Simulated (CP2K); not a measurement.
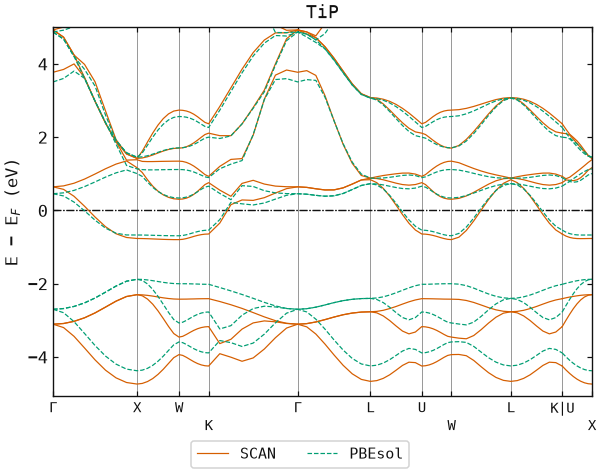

Band structures of zincblende TiP, space group F-43m (No. 216), 2 atoms in the primitive cell (cubic a = 5.551 Å), by two methods on the same cell. Each is counted from its own Fermi level.

How do the methods compare?

Answer. Both give a metal. Levels within 1 eV of the Fermi level in either run differ by 0.09 eV on average and by 0.23 eV at most (between Γ and X). Filled levels 1 to 5 eV under it lie 0.39 eV deeper on average in SCAN than in PBEsol.

Settings. SCAN: POTENTIAL_UZH Ti GTH-PBE-q12, P GTH-PBE-q5; TZVP-MOLOPT-PBE-GTH basis, no spin polarisation, no spin-orbit coupling, 8×8×8 k mesh, Fermi-Dirac smearing of 0.05 eV (CP2K 2026.2). PBEsol: POTENTIAL_UZH Ti GTH-PBE-q12, P GTH-PBE-q5; TZVP-MOLOPT-PBE-GTH basis, no spin polarisation, no spin-orbit coupling, 8×8×8 k mesh, Fermi-Dirac smearing of 0.026 eV (CP2K 2026.2).

Bands are joined in order of energy. The potentials were made for another functional. The basis of atomic orbitals isn't converged, which shifts gaps and empty levels. The k mesh is thin for a metal, so its Fermi level is uncertain. The cell was built by a generator and needn't be a form met in nature.

Wall-clock times with 2 atoms in the input: PBEsol band structure, 34 s on one thread of Arm Neoverse V2; SCAN band structure, 1.7 min on one thread of AMD EPYC 9R45 (Zen 5). Launch command: `OMP_NUM_THREADS=1 cp2k.psmp -i tip_bands.inp -o tip_bands.out`. This isn't a like-for-like benchmark. The hosts were shared with other jobs.
